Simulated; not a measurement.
**ThAs: density, localisation and related maps**

Input

```
crystal:
  lattice:
    - [0.0, 3.2979933538, 3.2979933538]
    - [3.2979933538, 0.0, 3.2979933538]
    - [3.2979933538, 3.2979933538, 0.0]
  atoms:
    - { symbol: Th, position: [0.0, 0.0, 0.0] }
    - { symbol: As, position: [0.25, 0.25, 0.25] }
basis:
  ecutwfc: 420
  ecutrho_ratio: 4
kpoints:
  mp_grid: { grid: [8, 8, 8] }
hamiltonian:
  xc: lda
scf:
  occupations: { method: gaussian, width: 0.05 }
output:
  forces: true
  stress: true
  eigenvalues: true
  write_density: true
  write_potential: true
  elf: true
  volumetric_format: npy
```

Run with:

```sh
dft run input.yaml --threads 4 --pin off --max-ram 4096MiB --backend cpu --events-out ev --progress --plain --runs-dir out
```

Below, planes, directions and counts refer to the conventional cell (a = 6.60 Å, b = 6.60 Å, c = 6.60 Å, α = 90.00°, β = 90.00°, γ = 90.00°).

Space group F-43m; started from the zincblende prototype, which need not be the ambient phase; changed on purpose from its base cell (volume × 1.040); computed pressure about −2 GPa in this cell; computed without spin polarisation.

These are results of DFT LDA, scalar-relativistic, plane waves, PAW, not measurements.

Core electrons are frozen (PAW), and the valence fields are smoothed inside the atomic spheres.

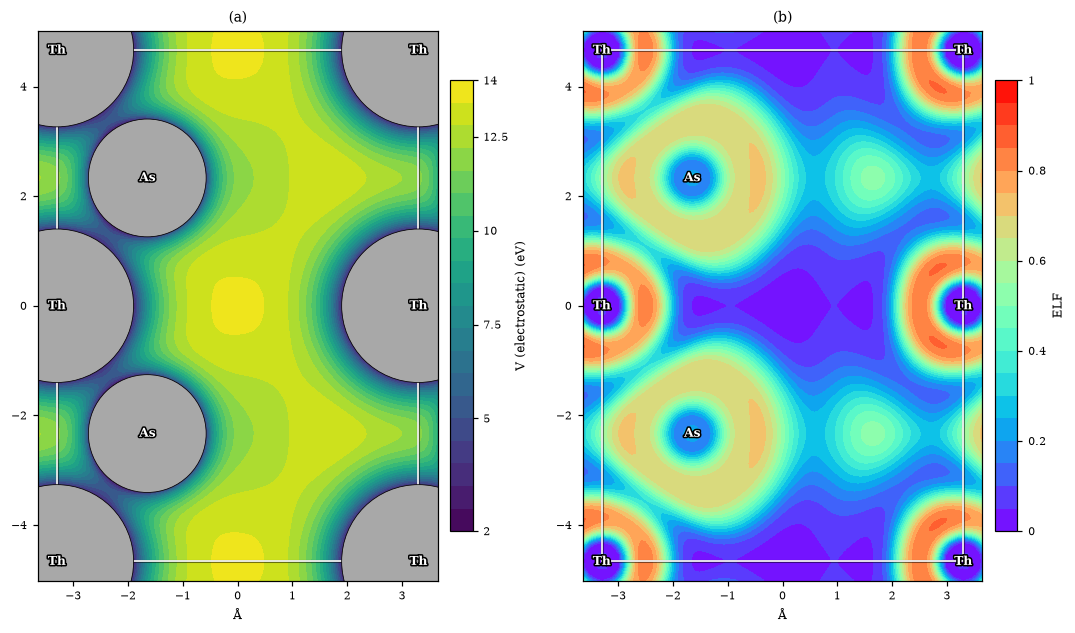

Figure 1. (a) electrostatic potential energy of an electron; (b) ELF on the (101) plane of the conventional cell. Grey discs cover the atomic cores in the potential map.

Question: What do the fields say about this system?

Answer: The plane passes through Th and As nuclei.
Th–As (2.86 Å): the ELF is about 0.35 at the midpoint.
The features right at Th lie inside the PAW spheres, where the map follows smoothed inner orbitals and isn't to be read closely.
Outside the cores the potential energy rises away from the atoms and is highest about 2.9 Å from the nearest atoms; its zero is arbitrary.

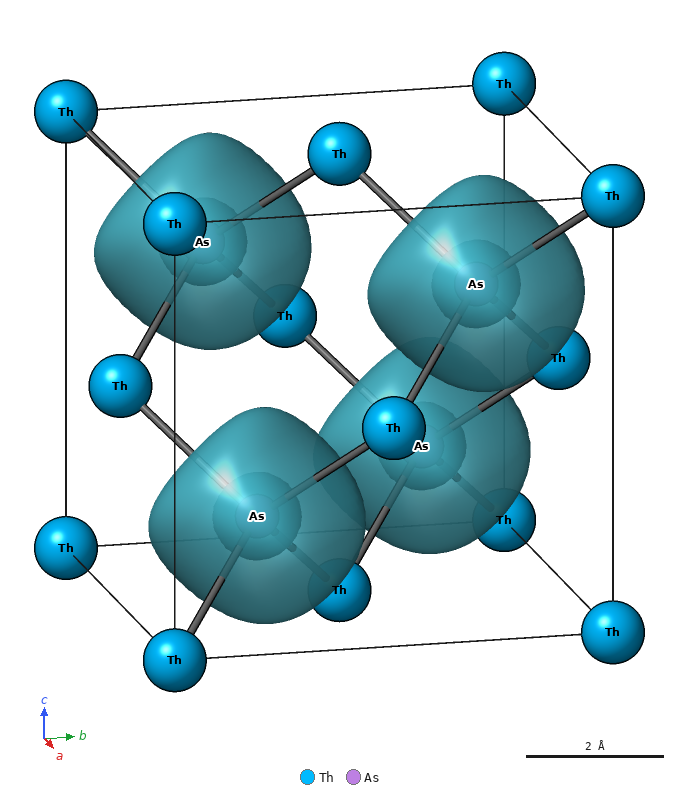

Figure 2. Isosurface of the electron localisation function at 0.55 (cyan), seen slightly off an axis. Core shells and regions of very low density are left out. Sticks mark near contacts.

Question: Identify the bonds, lone pairs and shells in this picture.

Answer: The ELF exceeds this value in four regions wrapped around As (the valence shell of each), counted in one cell of 8 atoms. Regions shared between cells count once.

Question: Does the calculation give a band gap?

Answer: It has no gap at the Fermi level at this level of theory.

The LDA single point behind this (2 atoms in its input) needed 2.6 s of wall time on 4 threads of Arm Neoverse N1, with a peak memory of 0.4 GiB. The host was shared with other jobs. The program was a development build.
